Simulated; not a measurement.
Geometry relaxation of Ge8S7 (part 1 of 3)

The run: geometry relaxation of Ge8S7 (15 atoms in the cell). Method and program: DFT PBEsol, scalar-relativistic, plane waves, PAW, no spin polarisation.

The structure was built on a prototype by a generator; it need not be a known phase. It belongs to a series of runs on one base structure; here: 1 of 8 S atoms taken out at random. Figures and captions count atoms from 1; the log counts them from 0 in places.

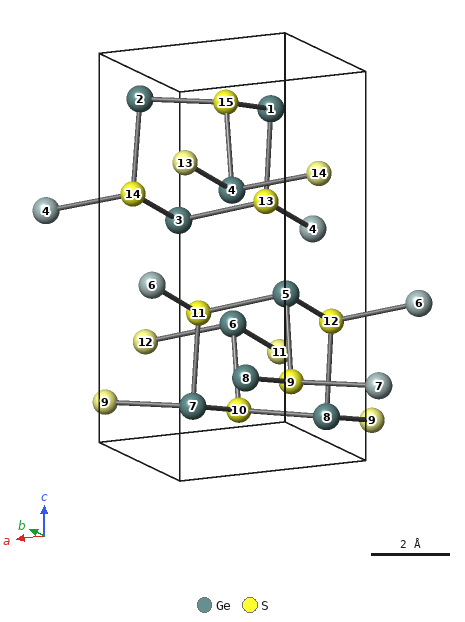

*The starting structure (ball-and-stick view of the cell of the calculation, seen at an oblique angle; neighbours outside the cell are drawn fainter; atoms are numbered from 1 in the order of the input).*

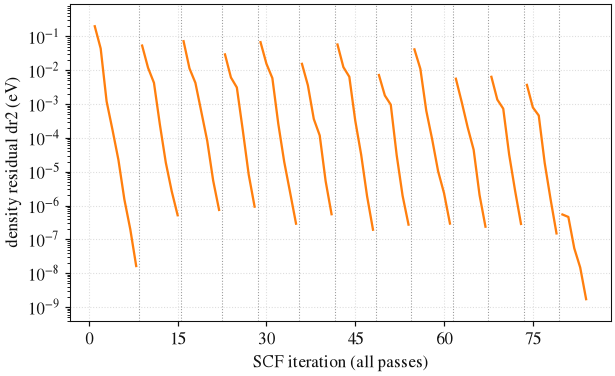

*Convergence of the self-consistent field: density residual dr2 against the SCF iteration. The dotted lines part the SCF passes of the relaxation: geometry steps, rejected trials and re-solves on a re-selected basis.*

The 13 passes take 5 to 8 iterations each, 84 in all.

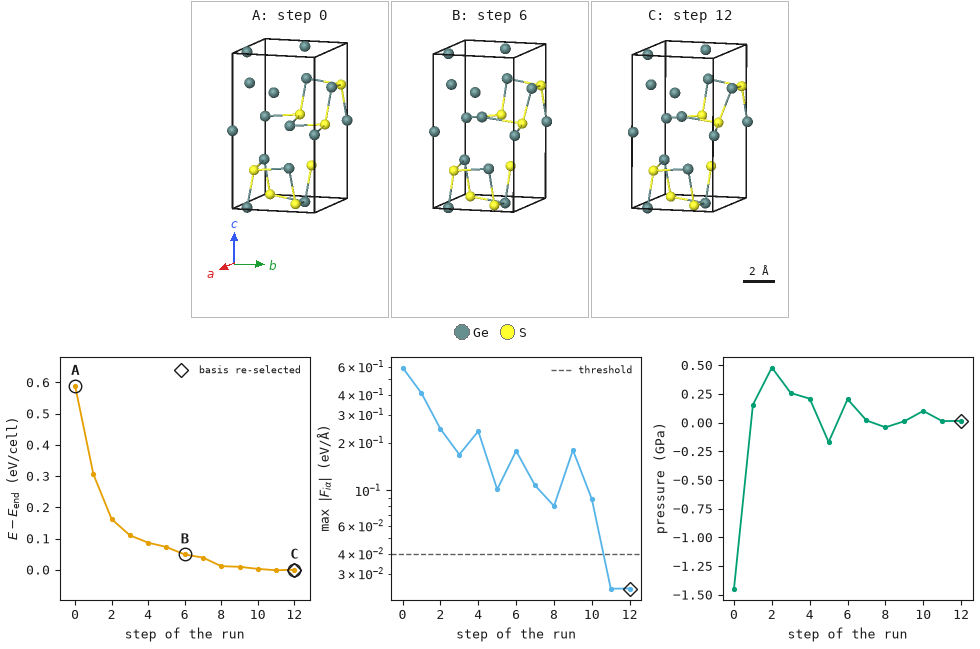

*Frames of the relaxation (ball-and-stick view of the cell of the calculation (origin shifted), seen slightly off an axis) above the curves, on which the letters mark them (the first geometry is step 0 here and step 1 in the log).*

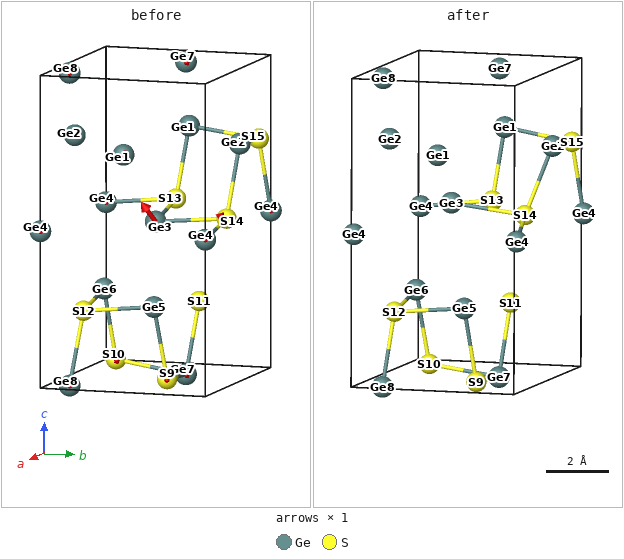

*Before (left) and after (right) the relaxation, at one scale (ball-and-stick view of the cell of the calculation (origin shifted), seen slightly off an axis). The red arrows give the displacements (without the part carried along by the change of the cell), at true length.*

The largest move relative to the cell is that of Ge3, 0.86 Å. Largest moves by element: Ge 0.86 Å, S 0.39 Å. Cell: a 5.535 → 5.486 Å (−0.9 %), b 5.535 → 5.448 Å (−1.6 %), c 10.293 → 10.168 Å (−1.2 %), α 90.0° → 89.6°, β 90.0° → 89.6°, γ 97.1° → 98.6°. Volume −4.0 %. Among the contacts that change: Ge3–S13 3.135 → 2.426 Å, Ge1–S9 3.191 → 2.944 Å, Ge2–S10 3.166 → 3.001 Å, Ge6–S10 2.404 → 2.521 Å. New near contacts form: Ge3–S13 (3.14 → 2.43 Å). Among the angles that change: Ge1–S15–Ge2 96.3° → 101.3°, S10–Ge2–S14 163.5° → 167.7°, S9–Ge7–S10 96.8° → 92.7°. The space group stays P1 (No. 1). Over 11 geometry steps the energy falls by 0.590 eV per cell of the calculation. The largest force component goes from 0.59 to 0.024 eV/Å. The pressure goes from −1.45 to 0.02 GPa. A last SCF at the same geometry on a re-selected plane-wave basis shifts the energy by +1.5 meV per cell of the calculation. (Atoms are counted from 1 in the order of the input.)

The input that produced these results follows, with the program's output.

### Input file
```yaml
crystal:
  lattice:
    - [0.0, -3.664300454, -4.1479579381]
    - [0.0, -3.664300454, 4.1479579381]
    - [-10.2933949498, 0.0, 0.0]
  atoms:
    - { symbol: Ge, position: [0.3204563539, 0.4375784718, 0.8776962286] }
    - { symbol: Ge, position: [0.8068521499, 0.9375445237, 0.8790079097] }
    - { symbol: Ge, position: [0.8181116154, 0.432330096, 0.6174591483] }
    - { symbol: Ge, position: [0.3147875787, 0.9310202933, 0.6190277903] }
    - { symbol: Ge, position: [0.1825790042, 0.5670525176, 0.3815716338] }
    - { symbol: Ge, position: [0.6856468627, 0.0664422456, 0.3808252751] }
    - { symbol: Ge, position: [0.6852834095, 0.563514203, 0.1197382294] }
    - { symbol: Ge, position: [0.186384719, 0.0573176006, 0.1169214648] }
    - { symbol: S, position: [0.1294754658, 0.6254343289, 0.1475322729] }
    - { symbol: S, position: [0.6315308971, 0.1175441215, 0.1511680033] }
    - { symbol: S, position: [0.6287528348, 0.6210685415, 0.3506128551] }
    - { symbol: S, position: [0.1327420112, 0.1199779393, 0.353073728] }
    - { symbol: S, position: [0.3725406639, 0.3787492627, 0.648158602] }
    - { symbol: S, position: [0.8685966476, 0.8825544257, 0.6433965483] }
    - { symbol: S, position: [0.3703605339, 0.8795724897, 0.8529880392] }
  symmetry: { detect: false }
basis:
  ecutwfc: 420
kpoints:
  mp_grid: { grid: [3, 3, 2], shift: [0.0, 0.0, 0.5] }
hamiltonian:
  xc: pbesol
scf:
  occupations: { method: gaussian, width: 0.1 }
  lower_state_search: "off"
output:
  forces: true
  stress: true
  eigenvalues: true
relax:
  adjacent_minimum: "off"
  f_tol: 0.04
  max_steps: 50
  cell: { stress_tol: 0.3 }
```

Launch command:
```bash
dft run input.yaml --threads 4 --pin off --max-ram 9216MiB --backend cpu --events-out ev --progress --plain --runs-dir out
```

### The program's output
```
Engine: dft, x86_64-unknown-linux-gnu
Pseudopotentials: kind: paw
Pseudopotential: Ge, paw, valence charge 14, recommended cutoff 420 eV (normal), Ge.paw
Pseudopotential: S, paw, valence charge 6, recommended cutoff 420 eV (normal), S.paw
Functional definition: PBEsol
  exchange = pbesol_x
  correlation = pbesol_c
Crystal: 15 atoms, lattice volume = 312.906 Å³
Basis set: ecut = 420 eV, 6139 PW (Γ), exchange–correlation on 80×80×144 points (8 copies of the dense FFT grid, shifted against one another)
Bands: 93, of which v1, the nominal top of the filled ones, is band 77 counted from 1 (76 counted from 0)
Symmetry: 1 space group operations
k-points: 9 of 18 (time reversal used)
Non-local potential: Ge, projectors of the file, l = 0: 2, l = 1: 2, l = 2: 3, l = 3: 1
Non-local potential: S, projectors of the file, l = 0: 2, l = 1: 2, l = 2: 2
PAW form: soft (Blöchl's): semilocal exchange-correlation on the pseudo side does not see the compensation charge
PAW frozen core: Ge, regenerated for the run's functional, and the local potential with it (the file was generated under x = pbe(κ = 0.804, μ = 0.2195149727645171), c = pbe(β = 0.06672455060314922))
PAW frozen core: S, regenerated for the run's functional, and the local potential with it (the file was generated under x = pbe(κ = 0.804, μ = 0.2195149727645171), c = pbe(β = 0.06672455060314922))
PAW one-centre angular grid: Ge, 590 points (default); XC on 64 Gauss nodes
PAW one-centre angular grid: S, 110 points (default); XC on 64 Gauss nodes
Initial density: superposition of atomic densities (neutral atoms: chi_scale 0, normalization atom), corrected by the library's trained network
Initial wavefunctions: pseudopotential atomic-orbital guess
Functional: x = pbesol(κ = 0.804, μ = 0.12345679012345678), c = pbesol(β = 0.046)
SCF iter   1: F=—  HF=-40224.759303 eV  |F-HF|=—  |Δ(HF+E_count)|=         —  Δρ=5.66e-3  dr2=1.99e-1  ethr=1.77e-3  ⟨swp⟩=6.2  Hψ=3137  notcnv=0
preconditioner: auto → Resta (q_TF=auto, 2.424 Å⁻¹)  ε∞=3.0  [insulator: Δε(μ)=0.199 eV  Ē_g=18.407 eV  σ=0.100 eV  W_gap=0.83  n_scr=70 (ndim 8)  ℏωp=26.1 eV  f_vac=0.007  D(μ)=1.43/eV (n_scr^D=2)  ε∞_Penn≈3.0]
SCF iter   2: F=—  HF=-40224.715117 eV  |F-HF|=—  |Δ(HF+E_count)|=   4.42e-2  Δρ=2.77e-3  dr2=4.38e-2  ethr=1.29e-4  ⟨swp⟩=1.0  Hψ=963  notcnv=0
SCF iter   3: F=—  HF=-40224.705148 eV  |F-HF|=—  |Δ(HF+E_count)|=   9.97e-3  Δρ=5.58e-4  dr2=1.20e-3  ethr=2.85e-5  ⟨swp⟩=2.0  Hψ=1066  notcnv=0
SCF iter   4: F=—  HF=-40224.704836 eV  |F-HF|=—  |Δ(HF+E_count)|=   3.12e-4  Δρ=2.37e-4  dr2=1.71e-4  ethr=7.79e-7  ⟨swp⟩=2.0  Hψ=1446  notcnv=0
SCF iter   5: F=—  HF=-40224.704719 eV  |F-HF|=—  |Δ(HF+E_count)|=   1.17e-4  Δρ=6.82e-5  dr2=2.22e-5  ethr=1.11e-7  ⟨swp⟩=2.0  Hψ=1446  notcnv=0
SCF iter   6: F=—  HF=-40224.704638 eV  |F-HF|=—  |Δ(HF+E_count)|=   8.17e-5  Δρ=1.66e-5  dr2=1.52e-6  ethr=1.44e-8  ⟨swp⟩=2.0  Hψ=1020  notcnv=0
SCF iter   7: F=—  HF=-40224.704638 eV  |F-HF|=—  |Δ(HF+E_count)|=   3.59e-7  Δρ=5.90e-6  dr2=1.99e-7  ethr=9.88e-10  ⟨swp⟩=2.0  Hψ=1454  notcnv=0
SCF iter   8: F=-40224.704638 eV  HF=-40224.704638 eV  |F-HF|=8.63e-9  |Δ(HF+E_count)|=   4.64e-8  Δρ=1.48e-6  dr2=1.63e-8  ethr=6.49e-11  ⟨swp⟩=9.1  Hψ=3412  notcnv=0
SCF 1 converged in 8 iterations: F = -40224.704638 eV  dr2 = 1.63e-8
  greatest PAW one-centre occupation: 0.999 electrons in one spin orbital (limit 2), on the Ge atom at site 5 (counted from 0), in its partial waves of l = 2
relax step   1: F+E_penalty+E_count = -40224.70463781 eV  Δ(F+E_penalty+E_count) = +0.000e0 eV  max|allowed force component| = 5.921e-1 eV/Å  Δτ_max = 0.0000 Å  P = -1.446 GPa  Ω = 312.906 Å³  (8 SCF iters, dr2 threshold 1.00e-7 eV, accepted)
Crystal: 15 atoms, lattice volume = 298.652 Å³
Basis set: ecut = 420 eV, 5817 PW (Γ), exchange–correlation on 80×80×144 points (8 copies of the dense FFT grid, shifted against one another)
Initial density: handed on by an earlier stage of this run
Initial wavefunctions: those handed on with the density
iter 1 solved again at ethr=3.41e-5 eV; its pass at ethr=3.10e-3 eV (dr2=5.25e-2 eV) is discarded
SCF iter   1: F=—  HF=-40224.997122 eV  |F-HF|=—  |Δ(HF+E_count)|=         —  Δρ=4.16e-3  dr2=5.35e-2  ethr=3.41e-5  ⟨swp⟩=1.0  Hψ=3732  notcnv=0
preconditioner: auto → Resta (q_TF=auto, 2.443 Å⁻¹)  ε∞=3.1  [insulator: Δε(μ)=0.310 eV  Ē_g=18.540 eV  σ=0.100 eV  W_gap=0.97  n_scr=70 (ndim 8)  ℏωp=26.7 eV  f_vac=0.001  D(μ)=0.29/eV (n_scr^D=0)  ε∞_Penn≈3.1]
SCF iter   2: F=—  HF=-40224.988753 eV  |F-HF|=—  |Δ(HF+E_count)|=   8.37e-3  Δρ=2.10e-3  dr2=1.18e-2  ethr=3.41e-5  ⟨swp⟩=2.0  Hψ=991  notcnv=0
SCF iter   3: F=—  HF=-40224.987660 eV  |F-HF|=—  |Δ(HF+E_count)|=   1.09e-3  Δρ=1.03e-3  dr2=4.23e-3  ethr=7.63e-6  ⟨swp⟩=2.0  Hψ=953  notcnv=0
SCF iter   4: F=—  HF=-40224.987339 eV  |F-HF|=—  |Δ(HF+E_count)|=   3.20e-4  Δρ=2.15e-4  dr2=2.47e-4  ethr=2.75e-6  ⟨swp⟩=2.0  Hψ=970  notcnv=0
SCF iter   5: F=—  HF=-40224.987222 eV  |F-HF|=—  |Δ(HF+E_count)|=   1.17e-4  Δρ=7.08e-5  dr2=1.86e-5  ethr=1.60e-7  ⟨swp⟩=2.0  Hψ=1530  notcnv=0
SCF iter   6: F=—  HF=-40224.987219 eV  |F-HF|=—  |Δ(HF+E_count)|=   2.82e-6  Δρ=2.75e-5  dr2=2.64e-6  ethr=1.21e-8  ⟨swp⟩=2.0  Hψ=1530  notcnv=0
SCF iter   7: F=-40224.987220 eV  HF=-40224.987220 eV  |F-HF|=1.88e-7  |Δ(HF+E_count)|=   4.87e-7  Δρ=9.50e-6  dr2=5.17e-7  ethr=9.74e-10  ⟨swp⟩=5.7  Hψ=3105  notcnv=0
SCF 2 converged in 7 iterations: F = -40224.987220 eV  dr2 = 5.17e-7
[... from here on the iterations of each SCF are left out, up to the last one ...]
relax step   2: F+E_penalty+E_count = -40224.98721964 eV  Δ(F+E_penalty+E_count) = -2.826e-1 eV  max|allowed force component| = 4.086e-1 eV/Å  Δτ_max = 0.1949 Å  P = +0.156 GPa  Ω = 298.652 Å³  energy of the carried Pulay correction = +1.648e-3 eV  (7 SCF iters, dr2 threshold 1.50e-6 eV, accepted)
Crystal: 15 atoms, lattice volume = 294.169 Å³
Basis set: ecut = 420 eV, 5735 PW (Γ), exchange–correlation on 80×80×144 points (8 copies of the dense FFT grid, shifted against one another)
preconditioner: auto → Resta (q_TF=auto, 2.449 Å⁻¹)  ε∞=3.1  [insulator: Δε(μ)=0.467 eV  Ē_g=18.562 eV  σ=0.100 eV  W_gap=1.00  n_scr=70 (ndim 8)  ℏωp=26.9 eV  f_vac=0.000  D(μ)=0.01/eV (n_scr^D=0)  ε∞_Penn≈3.1]
SCF 3 converged in 7 iterations: F = -40225.130997 eV  dr2 = 7.43e-7
relax step   3: F+E_penalty+E_count = -40225.13099674 eV  Δ(F+E_penalty+E_count) = -1.438e-1 eV  max|allowed force component| = 2.436e-1 eV/Å  Δτ_max = 0.2000 Å  P = +0.480 GPa  Ω = 294.169 Å³  energy of the carried Pulay correction = +2.182e-3 eV  (7 SCF iters, dr2 threshold 1.50e-6 eV, accepted)
Crystal: 15 atoms, lattice volume = 295.670 Å³
Basis set: ecut = 420 eV, 5747 PW (Γ), exchange–correlation on 80×80×144 points (8 copies of the dense FFT grid, shifted against one another)
preconditioner: auto → Resta (q_TF=auto, 2.447 Å⁻¹)  ε∞=3.1  [insulator: Δε(μ)=0.592 eV  Ē_g=18.546 eV  σ=0.100 eV  W_gap=1.00  n_scr=70 (ndim 8)  ℏωp=26.8 eV  f_vac=0.000  D(μ)=0.00/eV (n_scr^D=0)  ε∞_Penn≈3.1]
SCF 4 converged in 6 iterations: F = -40225.182954 eV  dr2 = 9.27e-7
relax step   4: F+E_penalty+E_count = -40225.18295443 eV  Δ(F+E_penalty+E_count) = -5.196e-2 eV  max|allowed force component| = 1.680e-1 eV/Å  Δτ_max = 0.1949 Å  P = +0.258 GPa  Ω = 295.670 Å³  energy of the carried Pulay correction = +2.002e-3 eV  (6 SCF iters, dr2 threshold 1.50e-6 eV, accepted)
Crystal: 15 atoms, lattice volume = 296.703 Å³
Basis set: ecut = 420 eV, 5749 PW (Γ), exchange–correlation on 80×80×144 points (8 copies of the dense FFT grid, shifted against one another)
preconditioner: auto → Resta (q_TF=auto, 2.446 Å⁻¹)  ε∞=3.1  [insulator: Δε(μ)=0.570 eV  Ē_g=18.555 eV  σ=0.100 eV  W_gap=1.00  n_scr=70 (ndim 8)  ℏωp=26.8 eV  f_vac=0.001  D(μ)=0.00/eV (n_scr^D=0)  ε∞_Penn≈3.1]
SCF 5 converged in 7 iterations: F = -40225.206337 eV  dr2 = 2.91e-7
relax step   5: F+E_penalty+E_count = -40225.20633655 eV  Δ(F+E_penalty+E_count) = -2.338e-2 eV  max|allowed force component| = 2.356e-1 eV/Å  Δτ_max = 0.2000 Å  P = +0.209 GPa  Ω = 296.703 Å³  energy of the carried Pulay correction = +1.879e-3 eV  (7 SCF iters, dr2 threshold 1.50e-6 eV, accepted)
Crystal: 15 atoms, lattice volume = 298.104 Å³
Basis set: ecut = 420 eV, 5783 PW (Γ), exchange–correlation on 80×80×144 points (8 copies of the dense FFT grid, shifted against one another)
preconditioner: auto → Resta (q_TF=auto, 2.444 Å⁻¹)  ε∞=3.1  [insulator: Δε(μ)=0.590 eV  Ē_g=18.526 eV  σ=0.100 eV  W_gap=1.00  n_scr=70 (ndim 8)  ℏωp=26.7 eV  f_vac=0.001  D(μ)=0.00/eV (n_scr^D=0)  ε∞_Penn≈3.1]
SCF 6 converged in 6 iterations: F = -40225.220378 eV  dr2 = 5.54e-7
relax step   6: F+E_penalty+E_count = -40225.22037841 eV  Δ(F+E_penalty+E_count) = -1.404e-2 eV  max|allowed force component| = 1.015e-1 eV/Å  Δτ_max = 0.0927 Å  P = -0.170 GPa  Ω = 298.104 Å³  energy of the carried Pulay correction = +1.713e-3 eV  (6 SCF iters, dr2 threshold 1.50e-6 eV, accepted)
Crystal: 15 atoms, lattice volume = 298.370 Å³
Basis set: ecut = 420 eV, 5799 PW (Γ), exchange–correlation on 80×80×144 points (8 copies of the dense FFT grid, shifted against one another)
preconditioner: auto → Resta (q_TF=auto, 2.444 Å⁻¹)  ε∞=3.1  [insulator: Δε(μ)=0.697 eV  Ē_g=18.556 eV  σ=0.100 eV  W_gap=1.00  n_scr=70 (ndim 8)  ℏωp=26.7 eV  f_vac=0.001  D(μ)=0.00/eV (n_scr^D=0)  ε∞_Penn≈3.1]
SCF 7 converged in 7 iterations: F = -40225.244108 eV  dr2 = 1.93e-7
relax step   7: F+E_penalty+E_count = -40225.24410770 eV  Δ(F+E_penalty+E_count) = -2.373e-2 eV  max|allowed force component| = 1.771e-1 eV/Å  Δτ_max = 0.1912 Å  P = +0.204 GPa  Ω = 298.370 Å³  energy of the carried Pulay correction = +1.681e-3 eV  (7 SCF iters, dr2 threshold 6.43e-7 eV, accepted)
Crystal: 15 atoms, lattice volume = 298.098 Å³
Basis set: ecut = 420 eV, 5791 PW (Γ), exchange–correlation on 80×80×144 points (8 copies of the dense FFT grid, shifted against one another)
preconditioner: auto → Resta (q_TF=auto, 2.444 Å⁻¹)  ε∞=3.1  [insulator: Δε(μ)=0.718 eV  Ē_g=18.533 eV  σ=0.100 eV  W_gap=1.00  n_scr=70 (ndim 8)  ℏωp=26.7 eV  f_vac=0.002  D(μ)=0.00/eV (n_scr^D=0)  ε∞_Penn≈3.1]
SCF 8 converged in 6 iterations: F = -40225.254104 eV  dr2 = 2.73e-7
```

The PBEsol cell relaxation behind this (15 atoms in its input) took 50 s of wall time on 4 threads of Intel Xeon 6975P-C (Granite Rapids), with a peak memory of 0.96 GiB. The host was shared with other jobs. The program was a development build.
